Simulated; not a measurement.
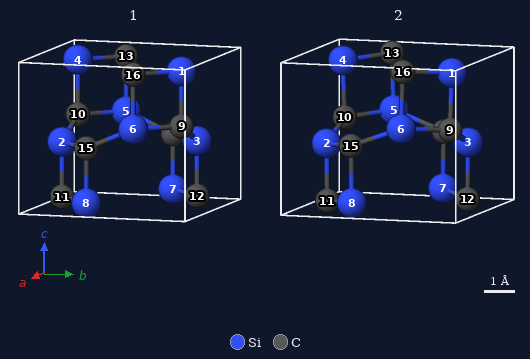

Two geometries of crystalline SiC (a generated structure, set up in P4_2/ncm) (coarse preliminary run), drawn at one scale. One is the start of a relaxation, the other its converged end. Style: ball-and-stick. Shown: the cell of the calculation, slightly off an axis.

The calculation used DFT PBE, scalar-relativistic, plane waves, PAW. Set-up: plane-wave cutoff 420 eV; k-point mesh 4 × 4 × 4; occupations gaussian; smearing width 0.1 eV; no spin polarisation; cell and atoms relaxed; force threshold 0.04 eV/Å; at most 70 steps.

Question: Which of the two is the end point?

Answer: Structure 2 is the relaxed one. After 5 accepted moves (7 points after the start) the energy has fallen by 2.839 eV per cell of the calculation. Largest force component: 2 eV/Å at the start, 0.01 eV/Å at the end. Pressure: 28.50 GPa at the start and 0.05 GPa at the end. The SCF was repeated twice at an unchanged geometry on a basis and grid sized afresh for the cell, which shifted the energy by 52.7 meV per cell of the calculation at most. The largest moves relative to the cell, 0.12 Å, are those of C atoms. Largest moves by element: C 0.12 Å, Si 0.04 Å. The volume changes by +11.0 %, with a = b 5.896 → 6.195 Å (+5.1 %), c 5.149 → 5.177 Å (+0.5 %). Among the contacts that change: Si–Si 2.351 → 2.469 Å, C–Si 1.808 → 1.908 Å, C–Si 1.863 → 1.937 Å, C–Si 1.818 → 1.851 Å. Bond angles that change, for instance: C–Si–C 81.1° → 86.0°, Si–C–Si 113.2° → 108.5°, Si–Si–C 180.0° → 175.6°. The space group stays P4_2/ncm (No. 138).

The PBE cell relaxation behind this (16 atoms in its input) took 1.7 min of wall time on one thread of Arm Neoverse V1, with a peak memory of 0.47 GiB. The command was `dft run input.yaml --threads 1 --pin off --max-ram 2560MiB --backend cpu --events-out ev --progress --plain --runs-dir out`. The host was shared, so the time is rough. The program was a development build.
